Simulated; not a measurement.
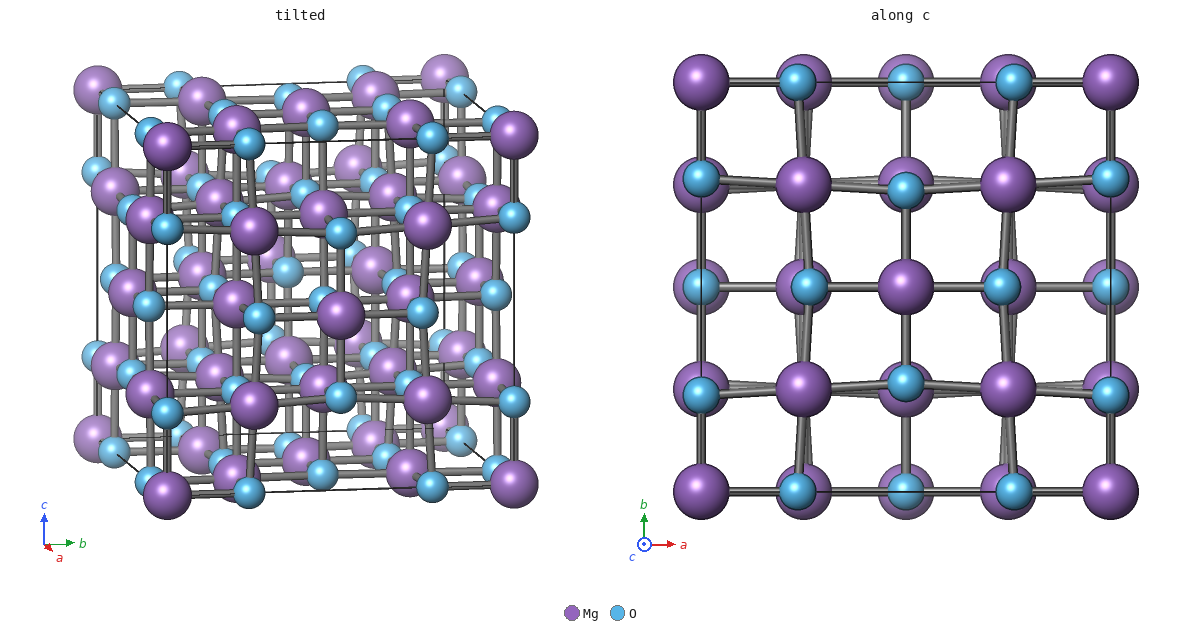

Ball-and-stick model, viewed slightly off an axis and along the c axis. The box is the conventional unit cell; atoms on or close to its faces, edges and corners are drawn wherever they repeat. Cell: a = 8.45 Å, b = 8.45 Å, c = 8.45 Å, α = 90.00°, β = 90.00°, γ = 90.00°.

The geometry is that of a known structure type with a point defect put in, without relaxation. The program was used for an electronic-structure calculation on it.

Describe the arrangement of the atoms.

Answer. The solid is Mg7O8. Space group: Fm-3m (No. 225). Lattice: face-centred cubic. With Z = 4, the cell contains 28 Mg, 32 O. The Mg atoms are each bonded to six O in an octahedral arrangement at about 2.0 to 2.1 Å. O takes two kinds of site: 8c with six Mg in an octahedral arrangement at about 2.1 Å; 24e with five Mg in a distorted square pyramidal arrangement at about 2.0 to 2.1 Å. The bonds build a three-dimensional framework.

Results below were computed with DFT, PAW plane waves, r2SCAN; the settings were a kinetic-energy cutoff of 500 eV, k-points about 0.26 Å⁻¹ apart, Fermi-Dirac smearing of 0.1 eV, collinear spins.

Which atoms carry magnetic moments in this run, and how do they order?

Answer. The state reached is ferromagnetic. Sizes: O 0.3 μB; net moment 2.0 μB in the run's cell of 15 atoms.

What does the calculation say: metal or gapped?

Answer. No gap: in this calculation bands cross the Fermi level.

How are the electrons shared out in a Bader analysis?

Answer. Mg +1.75 e; O -1.72 to -1.46 e.

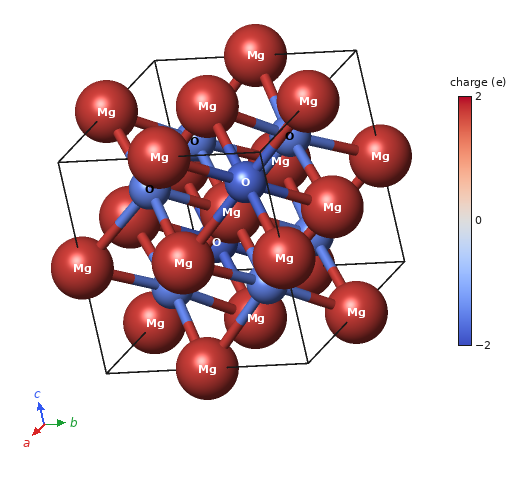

The atoms coloured by those charges. The run's cell of 15 atoms is drawn, so axes and origin can differ from the first picture.

Has the structure come to rest?

Answer. No. The largest force is 0.62 eV/Å, on O. The pressure is -0.9 GPa, so the cell would contract.

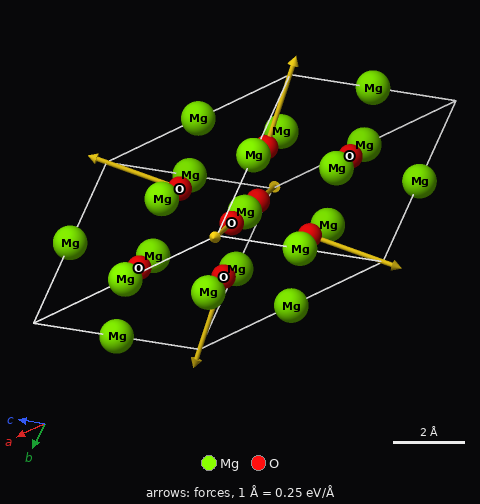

The forces as arrows. The run's cell of 15 atoms is drawn, so axes and origin can differ from the first picture.

Cost: the run behind this (15 atoms in its input) took 56 s of wall time on 2 threads (processor not recorded). The program was a development build.
